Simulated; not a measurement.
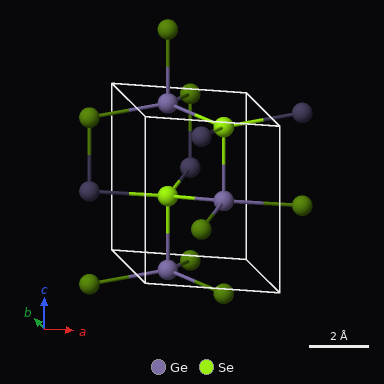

Crystal structure, ball-and-stick style, seen slightly off an axis. The conventional unit cell is drawn as a box. The bonded neighbours beyond the faces are included, in fainter colours. Cell: a = 4.79 Å, b = 4.79 Å, c = 5.88 Å, α = 90.00°, β = 90.00°, γ = 120.00°.

Origin of the cell: a generated cell, made by putting these elements into a known structure type (the compound may or may not exist in this form). The picture shows the end point of a geometry optimisation with DFT, PAW plane waves, PBE.

Q: State composition, symmetry and coordination.

A: The material is GeSe. Its lattice is primitive hexagonal, its space group P6_3mc (No. 186). The cell has 4 atoms, namely 2 Ge, 2 Se. Ge is coordinated by four Se in a distorted tetrahedral arrangement at about 2.6 to 2.8 Å. Around each Se lie four Ge in a distorted tetrahedral arrangement at about 2.6 to 2.8 Å. The bonds build a three-dimensional framework.

The numbers come from an electronic-structure code, DFT, PAW plane waves, PBE, using a kinetic-energy cutoff of 420 eV, k-points about 0.25 Å⁻¹ apart, cold smearing of 0.12 eV, no spin polarisation.

Q: Does it come out as a metal, or with a gap?

A: A semiconductor at this level, with a gap of 0.99 eV on the k-mesh.

Q: What net charge does each kind of atom have (Bader)?

A: Ge +0.66 e; Se -0.66 e.

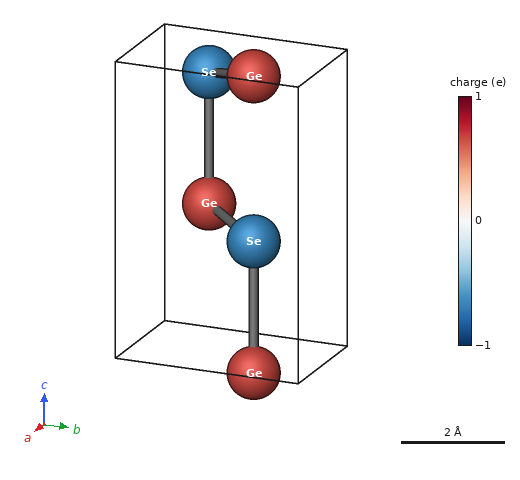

The atoms coloured by those charges. The run's cell of 4 atoms is drawn, so axes and origin can differ from the first picture.

Q: Are forces and stress small enough to call this relaxed?

A: Yes. All forces vanish to within 0.01 eV/Å. The pressure is 0.0 GPa, close to zero.

Time and hardware: the run behind this (4 atoms in its input) took 93 s of wall time on 2 threads (processor not recorded). Command: `dft run input.yaml --threads 2 --pin off --max-ram 3584MiB --backend cpu --events-out ev --progress --plain --runs-dir out`. The program was a development build.
